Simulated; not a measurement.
# MgO: what the fields show

The calculation's input:

```
crystal:
  lattice:
    - [0.0, 2.2468001554, 2.2468001554]
    - [2.2468001554, 0.0, 2.2468001554]
    - [2.2468001554, 2.2468001554, 0.0]
  atoms:
    - { symbol: Mg, position: [0.0, 0.0, 0.0] }
    - { symbol: O, position: [0.25, 0.25, 0.25] }
kpoints:
  mp_grid: { grid: [13, 13, 13] }
scf:
  occupations: { method: fermi_dirac, width: 0.08 }
hamiltonian:
  xc: pbe
  pseudopotentials: { kind: paw }
output:
  forces: true
  stress: true
  write_density: true
  write_potential: true
  elf: true
  volumetric_format: npy
relax:
  f_tol: 0.005
  max_steps: 80
  cell: {}
```

Launched as:

```sh
dft run input.yaml --threads 1 --pin off --max-ram 2048MiB --backend cpu --events-out ev --progress --plain --runs-dir out
```

Below, planes, directions and counts refer to the conventional cell (a = 4.61 Å, b = 4.61 Å, c = 4.61 Å, α = 90.00°, β = 90.00°, γ = 90.00°).

The fields are those of the relaxed geometry.

Space group F-43m; a generated structure, not necessarily the stable one.

Computed with an electronic-structure code, DFT, PBE, PAW with the program's default frozen-core files, scalar-relativistic.

The density is the valence pseudo-density of a PAW calculation; it isn't the true density close to the nuclei.

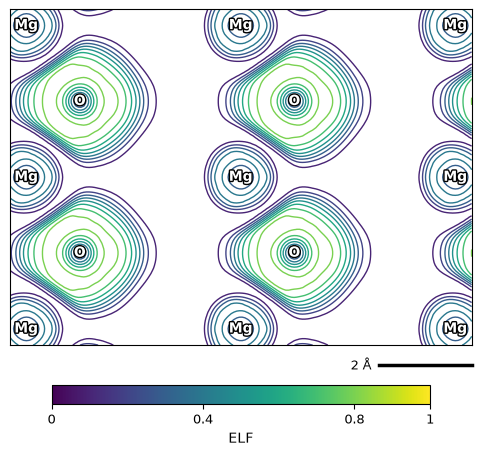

Figure 1. Electron localisation function on the (101) plane of the conventional cell.

Interpret the plot.

Answer. The plane passes through Mg and O nuclei.
Mg–O (2.00 Å): the ELF peaks at about 0.85 in the valence shell of O, 0.7 Å from its nucleus, and is about 0.35 at the midpoint (a closed-shell, largely ionic contact).

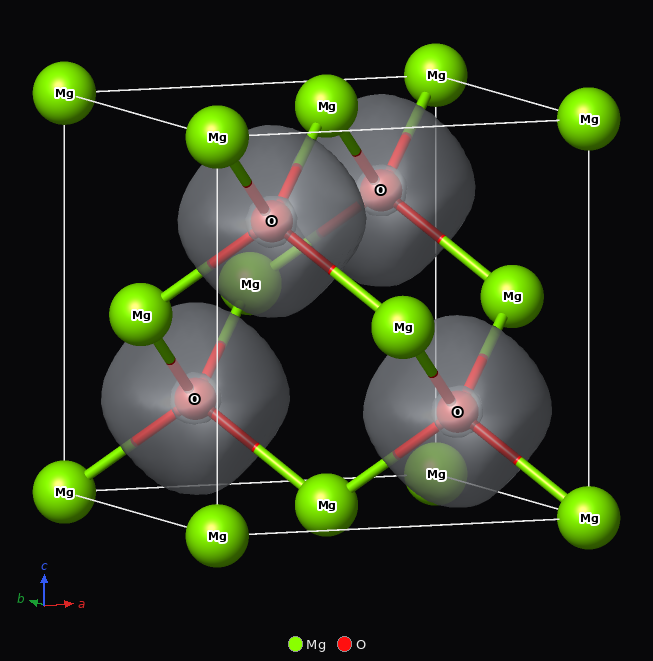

Figure 2. Isosurface of the electron localisation function at 0.6 (grey), seen slightly off an axis. Only the valence region is drawn (cores and ρ < 0.01 e/Å³ removed). Sticks mark near contacts.

Describe the localisation domains.

Answer. At this value the surface marks out four regions wrapped around O (the valence shell of each), counted in one cell of 8 atoms. Any copies at cell faces, edges or corners count once.

Does the calculation make it a metal, or give it a gap?

Answer. It is gapped, with a Kohn–Sham gap of 3.5 eV on the k-point mesh, an upper bound to the gap of this method.

Cost: the run behind this (2 atoms in its input) took 14 s of wall time on one thread of Arm Neoverse V2, with a peak memory of 0.3 GiB. The host was shared, so the time is rough. The program was a development build.
